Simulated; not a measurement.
Fe (P6/mmm, No. 191): coordinates from a relaxation with DFT, RPBE, plane waves (420 eV) with PAW, scalar-relativistic; the starting structure was generated, so it need not be a known form of this composition.

```xyz
3
Lattice="4.2371 0.0000 0.0000 -2.1186 3.6695 0.0000 0.0000 0.0000 2.4213" Properties=species:S:1:pos:R:3 pbc="T T T"
Fe    0.0000    0.0000    0.0000
Fe    0.0000    2.4463    1.2106
Fe    2.1186    1.2232    1.2106
```

Q: What will a Z-contrast image along [201] show? Simulated incoherent Z contrast: every atom adds Z^1.7 spread by a probe of 0.74 Å full width; channelling and multiple scattering are left out. The probe carries 25 % of its weight in a tail 2.5 times as wide. Shot noise and the speckle of an amorphous layer were added.

A: The columns repeat on a centred rectangular net of 1.16 × 2.45 Å (plane group c2mm). All columns are alike (Fe). The shortest distance between visible columns is 1.16 Å in projection. Along the beam the structure repeats every 8.81 Å (by the cell; the image doesn't show it).

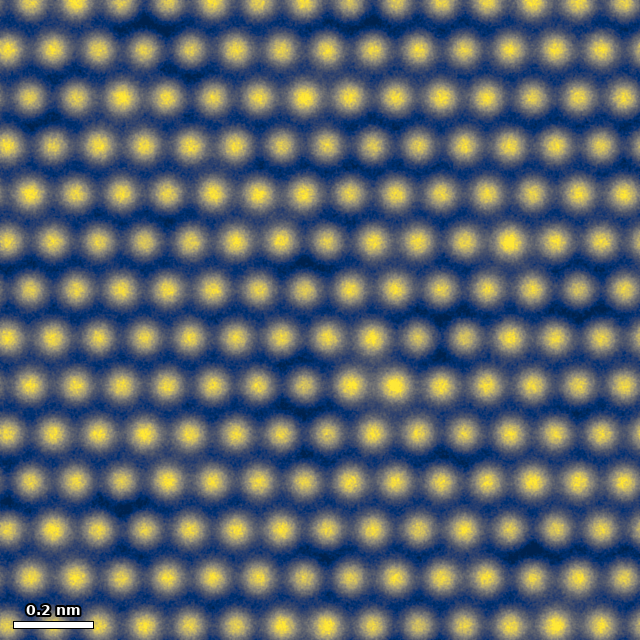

The simulated image.

Cost: the RPBE relaxation behind this (3 atoms in its input) needed 56 s on 2 threads of Arm Neoverse V1. The host was shared with other jobs. The program was a development build.
